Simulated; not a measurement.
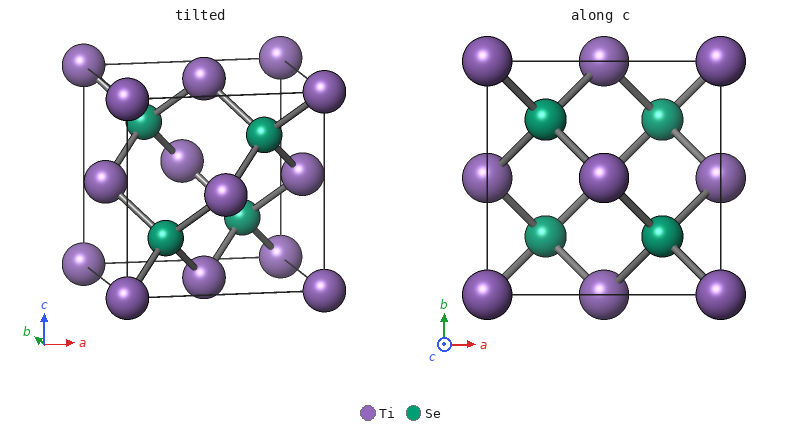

Ball-and-stick model, viewed slightly off an axis and along the c axis. The edges of the conventional unit cell are marked. Cell: a = 5.89 Å, b = 5.89 Å, c = 5.89 Å, α = 90.00°, β = 90.00°, γ = 90.00°.

Where the cell comes from: a generated cell, made by putting these elements into a known structure type (the compound may or may not exist in this form). No relaxation was applied. It was run through an electronic-structure code as a DFT input.

Q: What structure is drawn here?

A: Chemical formula TiSe. The lattice is face-centred cubic and the space group F-43m (No. 216). Its structure type: zinc blende (sphalerite type). Cell content 4 Ti, 4 Se; Z = 4. Ti bonds to four Se in a tetrahedral arrangement at about 2.5 Å. The Se atoms are each bonded to four Ti in a tetrahedral arrangement at about 2.5 Å. The bonds build a three-dimensional framework.

Theory: DFT, PAW plane waves, r2SCAN. Numerical settings: an energy cutoff of 500 eV, k-points about 0.27 Å⁻¹ apart, Fermi-Dirac smearing of 0.1 eV, collinear spins.

Q: Which atoms carry magnetic moments in this run, and how do they order?

A: The state reached is ferromagnetic. Sizes: Ti 1.5 μB; net moment 4.0 μB in the run's cell of 4 atoms.

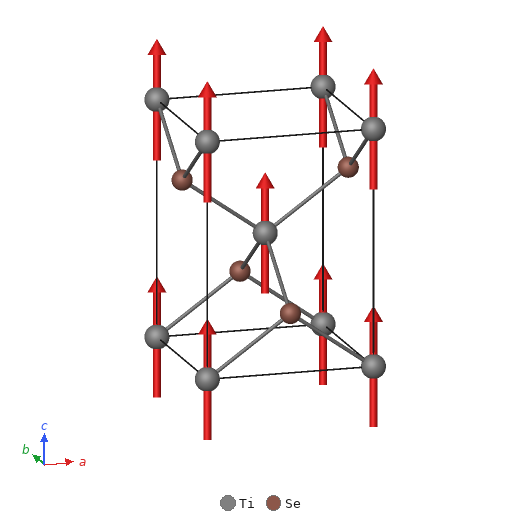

Site moments above 0.25 μB as arrows, small induced ones on non-metal atoms left out (red along the largest or up, blue against, purple across). The run's cell of 4 atoms is drawn, so axes and origin can differ from the first picture.

Q: Metal or not?

A: A metal: bands cross the Fermi level.

Q: Predict the Bader charges.

A: Ti +1.36 e; Se -1.36 e.

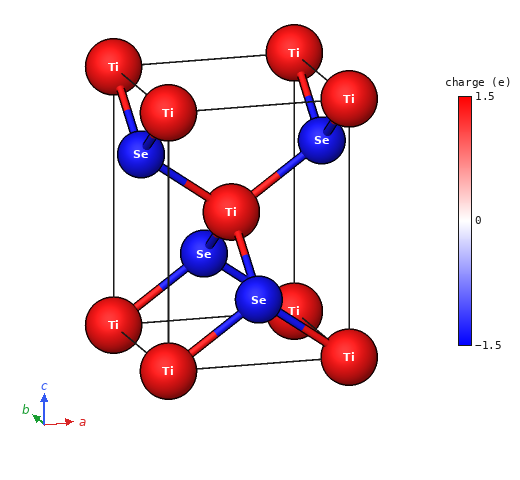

The atoms coloured by those charges. The run's cell of 4 atoms is drawn, so axes and origin can differ from the first picture.

Q: Is this the optimised geometry for these settings?

A: No. All forces vanish to within 0.01 eV/Å. The pressure is 0.5 GPa, so the cell would expand.

The run behind this (4 atoms in its input) took 2.7 min of wall time on one thread (processor not recorded). The program was a development build.
